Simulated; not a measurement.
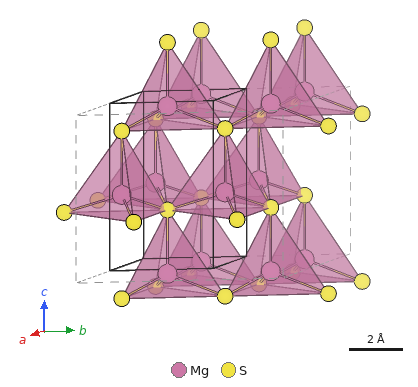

The image is a polyhedral drawing of a crystal, viewed slightly off an axis. The solid frame is a single conventional unit cell within a 2×2×1 block. Some neighbours outside the box are added.

MgS, space group P6_3mc (No. 186), a = 4.03 Å, b = 4.03 Å, c = 6.45 Å, α = 90.00°, β = 90.00°, γ = 120.00°.

Calculation details: G0W0 on LDA, plane waves, PAW; plane waves up to 420 eV, 6×6×2 k-mesh, no spin polarisation.

Q: Metal or not?

A: An insulator with a GW gap of 4.90 eV on the k-mesh; by the Kohn–Sham levels that the GW step starts from, with a gap of 3.18 eV, direct.

The cell started as a structure type filled with these elements by a generator (whether the compound takes this form wasn't checked). Earlier steps of the study may have refined or changed the cell and positions. It was run through an electronic-structure code as a DFT input.

Timing: the run behind this (4 atoms in its input) took 6.1 min on 2 threads of Arm Neoverse V1, with a peak memory of 1 GiB. The host was shared, and the program was a development build.
